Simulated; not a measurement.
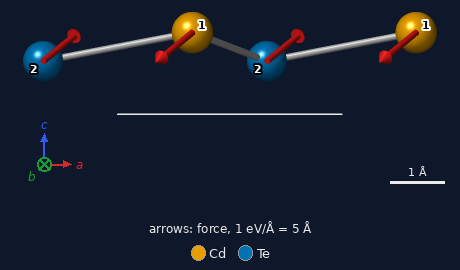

Starting geometry of a slab of composition CdTe with the computed forces as red arrows. The picture is a ball-and-stick view of the cell of the calculation, outlined in the plane, without the vacuum, seen along the b axis.

Case: strain along x +0.050, atoms relaxed.

Computed with DFT PBE+D3(BJ), scalar-relativistic, plane waves, PAW. (plane-wave cutoff 420 eV; k-point mesh 6 × 6 × 1; occupations gaussian; smearing width 0.02 eV; no spin polarisation; atoms relaxed in a fixed cell; force threshold 0.01 eV/Å; at most 40 steps)

### What follows when this structure is relaxed?

It isn't relaxed: the largest force vector, on Cd atoms, is 0.29 eV/Å. The final displacements follow the starting forces only in part (cosine between the two patterns 0.70). Over 2 accepted moves (3 points after the start) the energy falls by 14.6 meV per cell of the calculation. The largest force component goes from 0.27 to 0.0032 eV/Å. 1 step only repeated the SCF at the same geometry. The largest moves relative to the layer's centre, 0.073 Å, are those of Cd1 and Te2. Cd1 goes at 22° to the normal (−c side). By element the largest moves are Cd 0.073 Å, Te 0.073 Å. The cell stays as it was. Near-neighbour distances that change, for instance: Cd1–Te2 2.854 → 2.806 Å, Cd1–Te2 (another image) 2.754 → 2.784 Å. Among the angles between lasting bonds that change: Te2–Cd1–Te2 118.8° → 122.1°, Cd1–Te2–Cd1 118.8° → 122.1°. The run took 2.6 min on 1 thread of AMD EPYC 7571, with other jobs on the host, peak memory 0.69 GiB.
